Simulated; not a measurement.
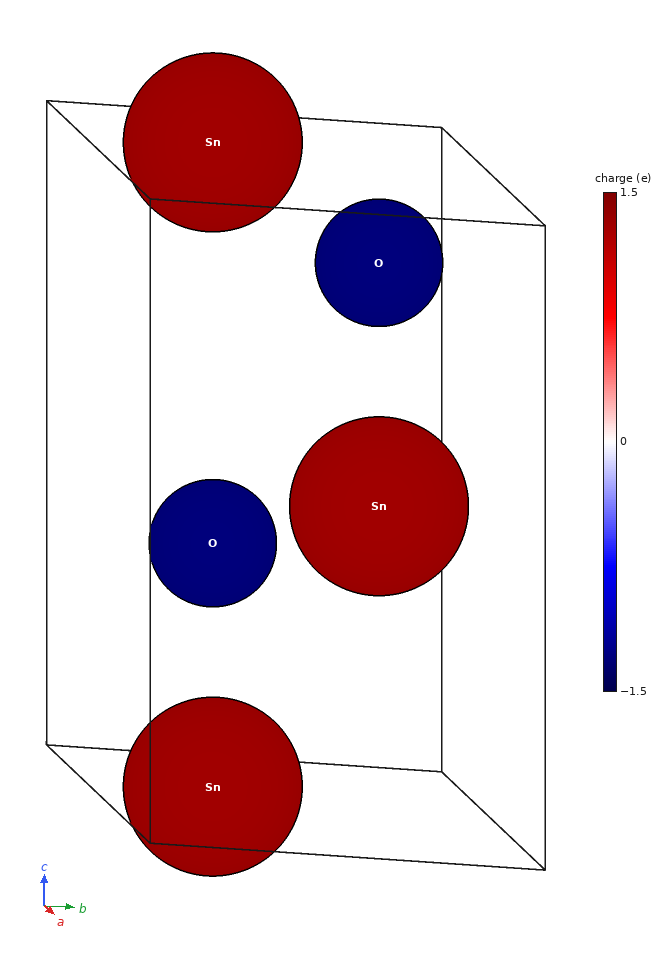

The image is a spheres-only drawing of a crystal, viewed slightly off an axis. The edges of the simulation cell are marked. The atoms of this SnO cell are coloured by their Bader charge.

All computed values are from DFT, PAW plane waves, PBE. Settings: a kinetic-energy cutoff of 420 eV, an 11×11×6 grid in reciprocal space, Fermi-Dirac smearing of 0.1 eV, no spin polarisation. The pressure of the cell is 40 GPa.

Q: Summarise the charge transfer.

A: Most positive: Sn; most negative: O. Charges: about Sn +1.3 e; O -1.3 e.

Provenance: a generated cell, made by putting these elements into a known structure type (the compound may or may not exist in this form); not relaxed. The program was used for an electronic-structure calculation on it.

At this level of theory the cell isn't at rest (compressed, at 40 GPa), so its distances can differ from those at equilibrium, the more so the softer the solid.

Time and hardware: the run behind this (4 atoms in its input) took 35 s (wall time) on one thread (processor not recorded). The program was a development build.
